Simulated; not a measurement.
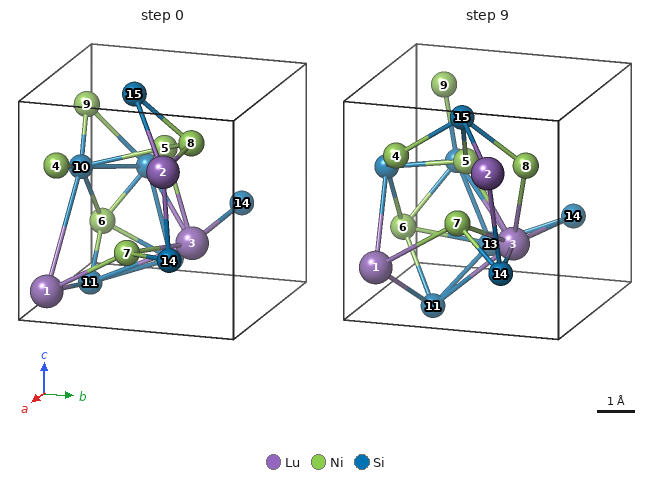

The structure of an amorphous cell of composition LuSi2Ni2 (coarse preliminary run) before (left) and after (right) a relaxation, at one scale.

Style: ball-and-stick. Shown: the cell of the calculation, slightly off an axis.

All numbers below come from DFT PBE, scalar-relativistic, plane waves, PAW. (plane-wave cutoff 420 eV; k-point mesh 1 × 1 × 1; occupations gaussian; smearing width 0.1 eV; no spin polarisation; atoms relaxed in a fixed cell; force threshold 0.3 eV/Å; at most 10 steps)

What changed between the two?

Answer. The relaxation stopped without meeting its thresholds, so the last structure isn't shown to be converged. It used up its limit of 10 steps. The energy falls by 11.205 eV per cell of the calculation in 9 geometry steps. The largest force component goes from 7 to 0.59 eV/Å. The atom that moves furthest is a Ni atom (1.13 Å along [−3 2 1]). Largest moves by element: Ni 1.13 Å, Si 0.80 Å, Lu 0.76 Å. The cell stays as it was. Among the contacts that change: Ni–Si 1.885 → 3.323 Å, Ni–Si 1.904 → 2.988 Å, Ni–Ni 3.470 → 2.458 Å, Ni–Si 3.138 → 2.234 Å. New bonds form, among them: Lu–Ni (3.37 → 2.78 Å), Lu–Ni (3.68 → 3.05 Å), Lu–Si (3.76 → 2.93 Å), Ni–Si (3.10 → 2.26 Å). Bonds break, among them: Ni–Si (1.89 → 3.32 Å), Ni–Si (1.90 → 2.99 Å). Bond angles that change, for instance: Ni–Lu–Ni 97.6° → 149.3°, Lu–Si–Ni 126.8° → 75.7°, Si–Ni–Si 85.5° → 134.2°.

Limits of the set-up: the periodic images lie only 6.2 Å apart, so the values are limited by the cell's size; an element that often carries a moment was run without spin polarisation.

The PBE relaxation behind this (15 atoms in its input) lasted 10 s of wall time on 8 threads of Arm Neoverse V1, with a peak memory of 0.47 GiB. Launch command: `dft run input.yaml --threads 8 --pin off --max-ram 14336MiB --backend cpu --events-out ev --progress --plain --runs-dir out`. The host was shared, so the time is rough. The program was a development build.
